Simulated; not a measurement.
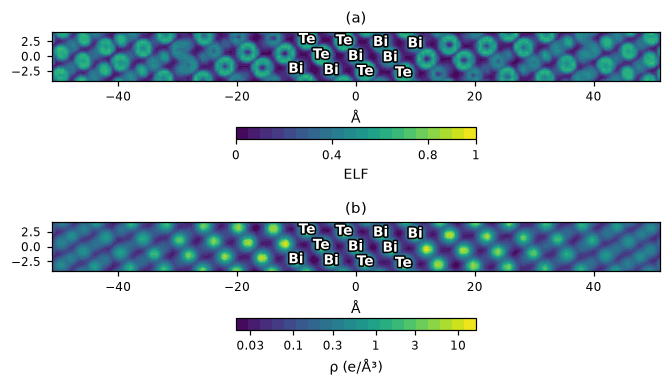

Figure 1: Bi$_{8}$Te$_{9}$. (a) electron localisation function; (b) valence pseudo-density on the (111) plane of the conventional cell.

Space group R-3m; computed pressure about 4 GPa in this cell.

These are results of an electronic-structure code, DFT, PBE, plane-wave PAW, default files, scalar-relativistic, frozen cores, not measurements.

### Read the bonding off the picture.

Atoms in the plane: Bi and Te.
Atoms just off the plane (Bi, 0.3 Å away and Te, 0.3 Å away) can leave unmarked features too.
Bi–Bi (3.04 Å): the density is about 0.3 e/Å³ at the midpoint; the ELF reaches about 0.50 near the midpoint.
Bi–Te (3.06 Å): ρ is about 0.29 e/Å³ halfway; the ELF peaks at about 0.65 in the valence shell of Te, 1.3 Å from its nucleus, and drops to about 0.35 between the two atoms.
Bi–Te (3.21 Å): ρ at the midpoint is about 0.22 e/Å³; the ELF peaks at about 0.65 in the valence shell of Te, 1.2 Å from its nucleus, and drops to about 0.35 between the two atoms.
Bi–Te (3.45 Å): ρ is about 0.14 e/Å³ halfway; the ELF peaks at about 0.60 in the valence shell of Te, 1.3 Å from its nucleus, and drops to about 0.25 between the two atoms.
Between the atoms the lowest density in this plane is 0.02 e/Å³.
The features right at Bi lie inside the PAW spheres, where the map follows smoothed inner orbitals and isn't to be read closely.

The run behind this (17 atoms in its input) needed 11 min of wall time on 4 threads of Intel Xeon 6975P-C (Granite Rapids), with a peak memory of 8 GiB. Command: `dft run input.yaml --threads 4 --pin off --max-ram 8192MiB --backend cpu --events-out ev --progress --plain --runs-dir out`. The host was shared, so the time is rough. The program was a development build.
